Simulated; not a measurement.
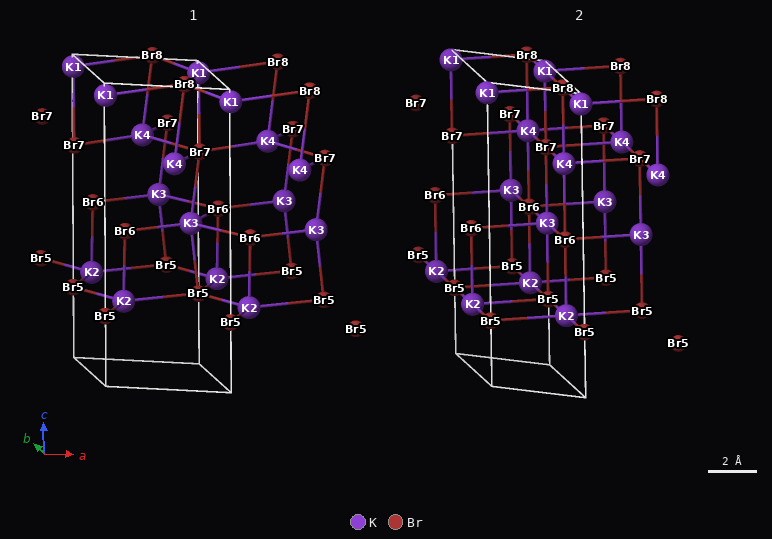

Two geometries of a crystal of KBr (built on the 4H polytype type), drawn at one scale. One is the start of a relaxation, the other its converged end. Style: ball-and-stick. Shown: the cell of the calculation, repeated 2 × 2 × 1 with one cell outlined, slightly off an axis.

Method: DFT, PBEsol, plane waves, PAW. (plane-wave cutoff 420 eV; k-point mesh 6 × 6 × 2; occupations fermi dirac; smearing width 0.05 eV; no spin polarisation; cell and atoms relaxed; force threshold 0.01 eV/Å; at most 120 steps)

Question: Which one is relaxed?

Answer: Structure 2 is the relaxed one. Case: shaken. The energy falls by 1.148 eV per cell of the calculation in 18 accepted moves (22 points after the start). The largest force component goes from 0.56 to 0.00018 eV/Å. The pressure goes from 0.77 to 0.00 GPa. The line search rejected the trial steps at points 15, 17 of the run, counted from 0. At 2 points the geometry stayed and the basis and grid were re-selected for the new cell (energy shift of 10.8 meV per cell of the calculation at most each time). The largest move relative to the cell is that of K4, 1.16 Å along [2 1 0]. Largest moves by element: K 1.16 Å, Br 1.09 Å. The volume changes by −16.6 %, with a 5.509 → 4.632 Å (−15.9 %), b 5.485 → 6.549 Å (+19.4 %), c 13.034 → 13.102 Å (+0.5 %), α 88.8° → 90.0°, β 89.6° → 90.0°, γ 121.2° → 135.0°. Near-neighbour distances that change, for instance: K3–Br6 6.547 → 3.275 Å, K4–Br7 6.425 → 3.275 Å, K2–Br5 6.210 → 3.275 Å, K1–Br8 6.062 → 3.275 Å. New near contacts form: K1–Br8 (6.06 → 3.28 Å), K2–Br5 (6.21 → 3.28 Å), K3–Br6 (6.55 → 3.28 Å), K4–Br6 (4.59 → 3.28 Å). Bond angles that change, for instance: Br6–K3–Br6 112.4° → 180.0°, K3–Br6–K3 112.4° → 180.0°, K4–Br7–K4 115.8° → 180.0°. The space group (tolerance 0.01 Å) goes from P1 (No. 1) to Fm-3m (No. 225).

Timing: the PBEsol relaxation behind this (8 atoms in its input) needed 4.1 min of wall time on 4 threads of Intel Xeon Platinum 8259CL (Skylake/Cascade Lake), with a peak memory of 0.99 GiB. Command: `dft run input.yaml --threads 4 --pin off --max-ram 4608MiB --backend cpu --events-out ev --progress --plain --runs-dir out`. The host was shared with other jobs. The program was a development build.
